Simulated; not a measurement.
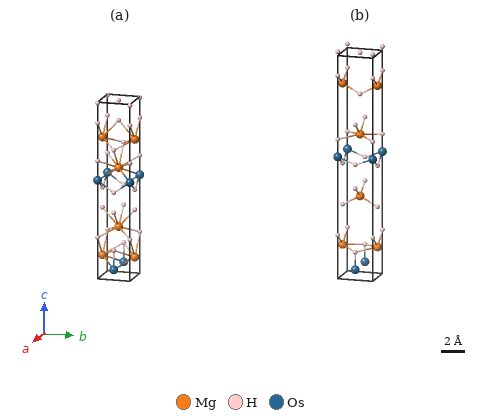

The structure of solid Mg2H6Os (built on the Ce2Ge6Pd-38 type type) before (left) and after (right) a relaxation, at one scale.

A ball-and-stick model of the conventional cell (2 times the calculation's cell), seen slightly off an axis. Lengths and directions refer to the drawn axes.

All numbers below come from an electronic-structure code, DFT, PBEsol, plane waves, PAW. (plane-wave cutoff 420 eV; k-point mesh 8 × 8 × 8; occupations fermi dirac; smearing width 0.03 eV; no spin polarisation; cell and atoms relaxed; force threshold 0.01 eV/Å; at most 120 steps)

Summarise the run.

Answer. After 26 accepted moves (31 points after the start) the energy has fallen by 400 meV per atom. Largest force component: 4.4 eV/Å at the start, 0.0056 eV/Å at the end. The pressure goes from 16.73 to −0.02 GPa. The line search rejected the trial steps at points 5, 14 of the run, counted from 0. The SCF was repeated 3 times at an unchanged geometry on a basis and grid sized afresh for the cell, which shifted the energy by 6.7 meV per atom at most. A Mg atom moves most relative to the cell: 1.61 Å along +c. Largest moves by element: Mg 1.61 Å, H 1.34 Å, Os 0.24 Å. The drawn cell changes as follows: a 3.022 → 2.977 Å (−1.5 %), b 2.995 → 3.237 Å (+8.1 %), c 16.141 → 20.383 Å (+26.3 %); the volume changes by +34.5 %. Near-neighbour distances that change, for instance: H–Mg 2.249 → 3.989 Å, Mg–Os 2.313 → 2.867 Å, H–Mg 2.467 → 1.920 Å, H–Mg 2.224 → 1.819 Å. Bond angles that change, for instance: Os–H–Os 111.1° → 139.6°, H–Os–H 111.1° → 139.6°, H–Os–H 124.4° → 110.2°. The space group stays Amm2 (No. 38).

Limits of the set-up: layers or molecules are held without a dispersion correction, so any spacing between them is unreliable.

Time and hardware: the PBEsol relaxation behind this (9 atoms in its input) took 2.3 min on 4 threads of Arm Neoverse V2, with a peak memory of 0.54 GiB. The command was `dft run input.yaml --threads 4 --pin off --max-ram 4608MiB --backend cpu --events-out ev --progress --plain --runs-dir out`. The host was shared with other jobs. The program was a development build.
